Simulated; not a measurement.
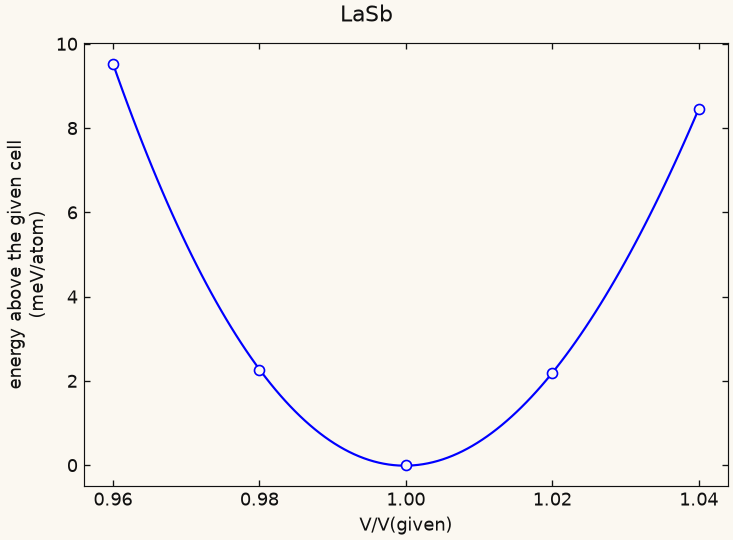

Plotted: energy above the given cell against V/V(given) for LaSb, space group P-6m2 (No. 187) (cell built by us, not taken from a database).

Structure:
```xyz
2
Lattice="4.4201 0.0000 0.0000 -2.2100 3.8279 0.0000 0.0000 0.0000 4.0563" Properties=species:S:1:pos:R:3 pbc="T T T"
La    0.0000    0.0000    0.0000
Sb    2.2100    1.2760    2.0282
```

Calculation: plane-wave density functional theory, PAW datasets, Gaussian smearing 0.05 eV: equation of state, the given cell scaled in volume with shape and atoms relaxed at each volume (as far as symmetry leaves them free); third-order Birch-Murnaghan fit. Level: PBEsol, no spin polarisation.

| setting | value |
| --- | --- |
| PAW set | soft_2 |
| wave cutoff | 420 eV |
| k mesh | 8×8×8 |
| symmetry use | detected |

V(given) is 34.32 Å³/atom.

From this curve and the settings, what does the calculation give for the pressure at the same points?

The pressure falls from 2.309 GPa at V/V(given) 0.96 to −1.905 GPa at 1.04, and changes sign near 1.00.

| V/V(given) | pressure (GPa) |
| --- | --- |
| 0.96 | 2.309 |
| 0.98 | 1.092 |
| 1.00 | 0.013 |
| 1.02 | −1.018 |
| 1.04 | −1.905 |

Wall times with 2 atoms in the input, where recorded: PBEsol fixed-volume relaxation (4 runs), 7 to 10 s each; PBEsol single point, 12 s. They ran on 4 threads (processor not recorded). The times give a sense of scale, and aren't a controlled comparison. The program was a development build.
